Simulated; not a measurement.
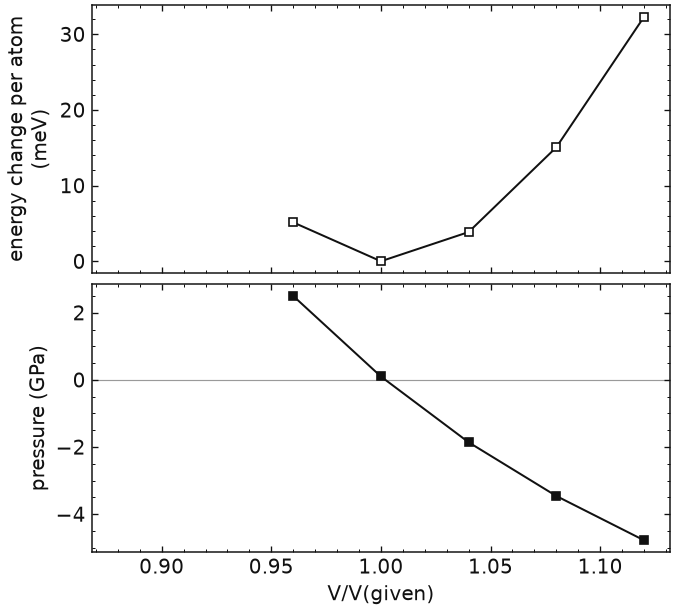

The figure shows the energy change per atom and pressure against V/V(given) for Si, space group P6_3/mmc (No. 194).

Cell as given: a = 2.728 Å, b = 2.728 Å, c = 5.140 Å, α = 90.00°, β = 90.00°, γ = 120.00°; 2 atoms.

Calculation: plane-wave DFT, scalar-relativistic PAW made under PBE with cores redone for the functional, no dispersion; the given relaxed cell is scaled uniformly, energy at zero smearing counts from the unscaled cell, pressure at the given Fermi-Dirac smearing is positive in compression. Level: BLYP, no spin polarisation.

- wave cutoff: 420 eV
- smearing width: 0.1 eV
- k mesh: 15×15×7

V(given) is 16.57 Å³/atom.

The points at V/V(given) 0.88 and 0.92 are left out of the plot. What values does the calculation give there?

| V/V(given) | energy change per atom (meV) | pressure (GPa) |
| --- | --- | --- |
| 0.88 | 51.06 | 9.11 |
| 0.92 | 21.32 | 5.46 |

Run times: 7 timed runs behind this (BLYP equation of state; inputs of 2 atoms) took 0.87 to 2 s of wall time each (median 1.4 s), on 2 threads of Intel Xeon Platinum 8488C (Sapphire Rapids). The hosts were shared, so the times are rough. The program was a development build.
